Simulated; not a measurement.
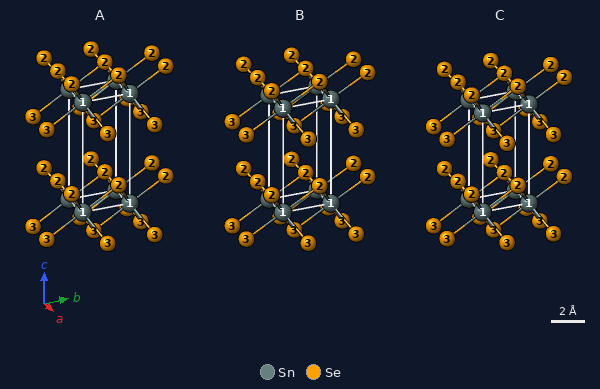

3 geometries from one relaxation of crystalline SnSe2 (built on the CdI2 type) (coarse preliminary run), in shuffled order. Style: ball-and-stick. Shown: the cell of the calculation, slightly off an axis.

All numbers below come from an electronic-structure code, DFT PBE, scalar-relativistic, plane waves, PAW. Settings: plane-wave cutoff 420 eV; k-point mesh 6 × 6 × 4; occupations gaussian; smearing width 0.05 eV; no spin polarisation; cell and atoms relaxed; force threshold 0.03 eV/Å; at most 60 steps.

Order the frames from highest to lowest energy.

C, B, A. They are steps 0, 2, 7, at +25.0 meV per atom, +8.6 meV per atom relative to the last. After 6 accepted moves (7 points after the start) the energy has fallen by 25.0 meV per atom. Largest force component: 0.48 eV/Å at the start, 0.00088 eV/Å at the end. The pressure goes from 4.05 to 0.08 GPa. The SCF was repeated once at an unchanged geometry on a basis and grid sized afresh for the cell, which shifted the energy by 0.9 meV per atom at most. The largest moves relative to the cell, 0.13 Å, are those of Se2 and Se3. Se2 goes along −c. Sn stays in place. The drawn cell changes as follows: a = b 3.821 → 3.875 Å (+1.4 %), c 6.165 → 6.829 Å (+10.8 %); the volume changes by +13.9 %. Near-neighbour distances that change, for instance: Sn1–Se2 2.698 → 2.746 Å. The space group stays P-3m1 (No. 164). Cost: 4.1 s on 4 threads of AMD EPYC 9R45 96-Core Processor (Zen 5) (shared host), peak memory 0.5 GiB.

Limits of the set-up: without a dispersion correction the spacing of layers or molecules that only dispersion holds together is unreliable.
